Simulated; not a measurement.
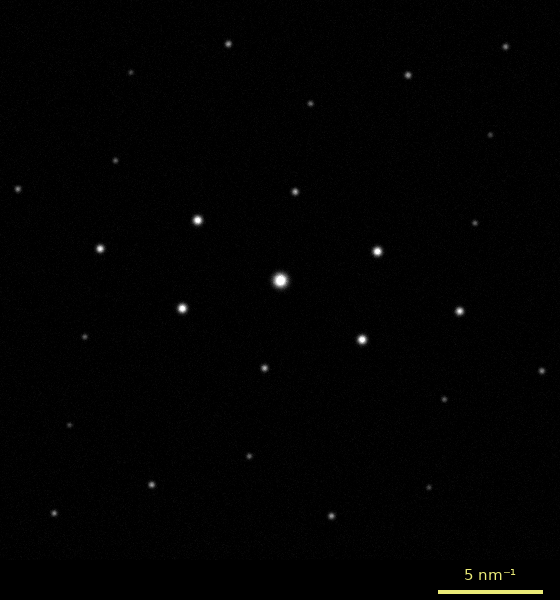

Computed electron diffraction pattern, 120 kV, single scattering only, B = 0.5 Å².

Phase: Ru, space group P6_3/mmc (No. 194), a = 2.677 Å, c = 8.618 Å (hexagonal axes). Structure: the geometry relaxed with DFT PBEsol, scalar-relativistic, plane waves, PAW; the starting structure was generated, so it need not be a known form of this composition.

```json
{"atom": "Ru", "site": "2a", "symmetry": "-3m.", "x": "0.0000", "y": "0.0000", "z": "0.0000"}
{"atom": "Ru", "site": "2d", "symmetry": "-6m2", "x": "0.3333", "y": "0.6667", "z": "0.7500"}
```

Q: Which low-index zone axis gives this pattern?

A: The spots form a centred rectangular net whose two shortest vectors correspond to d = 2.32 Å and 2.04 Å, 63.9° apart. They index as 0 1 0 and 1 0 -2, so the zone axis is ±[201] (or an equivalent direction of <201>).

Q: List the strongest reflections.

A: Strongest reflections with d > 0.80 Å, one of each family (|F|² from tabulated Gaussian fits of the electron scattering factors, times a small damping for the curvature of the Ewald sphere):

```csv
hkl,d (Å),I (strongest = 100)
1 0 -2,2.041,100
2 -1 -4,1.137,44
0 1 0,2.318,14
1 2 -2,0.859,9
0 2 0,1.159,3
2 0 -4,1.021,2
```

Time and hardware: the PBEsol cell relaxation behind this (4 atoms in its input) took 36 s of wall time on one thread (processor not recorded). The program was a development build.
